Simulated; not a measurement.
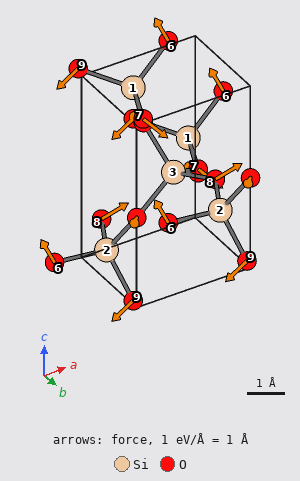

Starting geometry of solid SiO₂ (a generated structure, set up in P3_121) with the computed forces as orange arrows. Style: ball-and-stick. Shown: the cell of the calculation, from a free direction.

Method: DFT, PBE, plane-wave PAW, default files, scalar-relativistic, frozen cores.

Input
```yaml
crystal:
  lattice:
    - [4.6775236691, 0.0, 0.0]
    - [-2.3387618346, 4.0508543243, 0.0]
    - [0.0, 0.0, 5.1963124723]
  atoms:
    - { symbol: Si, position: [0.4550977277, 0.0, 0.8333333333] }
    - { symbol: Si, position: [0.0, 0.4550977277, 0.1666666667] }
    - { symbol: Si, position: [0.5449022723, 0.5449022723, 0.5] }
    - { symbol: O, position: [0.4030885748, 0.2910146701, 0.733455789] }
    - { symbol: O, position: [0.2910146701, 0.4030885748, 0.266544211] }
    - { symbol: O, position: [0.7089853299, 0.1120739047, 0.0667891223] }
    - { symbol: O, position: [0.5969114252, 0.8879260953, 0.5998775444] }
    - { symbol: O, position: [0.8879260953, 0.5969114252, 0.4001224556] }
    - { symbol: O, position: [0.1120739047, 0.7089853299, 0.9332108777] }
kpoints:
  mp_grid: { grid: [7, 7, 6] }
scf:
  occupations: { method: fermi_dirac, width: 0.02 }
hamiltonian:
  xc: pbe
  pseudopotentials: { kind: paw, frozen_core: stored }
output:
  forces: true
  stress: true
  populations: true
  efg: { quadrupole_moments_barn: { O: -0.02558 } }
relax:
  f_tol: 0.02
  max_steps: 60
```

Run as
```bash
dft run input.yaml --threads 4 --pin off --max-ram 8192MiB --backend cpu --events-out ev --progress --plain --runs-dir out
```

What follows when this structure is relaxed?

It isn't relaxed: the largest force vector, on O atoms, is 0.88 eV/Å. The atoms end up moving mostly along the starting forces (cosine between the two patterns 0.89). After 4 geometry steps the energy has fallen by 22.1 meV per atom. The largest force component goes from 0.73 to 0.0044 eV/Å. The largest moves, 0.079 Å, are those of O4, O5, O6, O7, O8 and O9. O6 goes roughly along [−1 −2 1]. Largest moves by element: O 0.079 Å, Si 0.037 Å. The cell stays as it was. Near-neighbour distances that change, for instance: Si1–O6 1.592 → 1.622 Å, Si1–O4 1.585 → 1.613 Å. Bond angles that change, for instance: Si1–O4–Si3 134.8° → 130.8°. The space group stays P3_121 (No. 152).

Timing: the run behind this (9 atoms in its input) took 17 s on 4 threads of Intel Xeon Platinum 8259CL (Skylake/Cascade Lake), with a peak memory of 0.53 GiB. The host was shared, and the program was a development build.
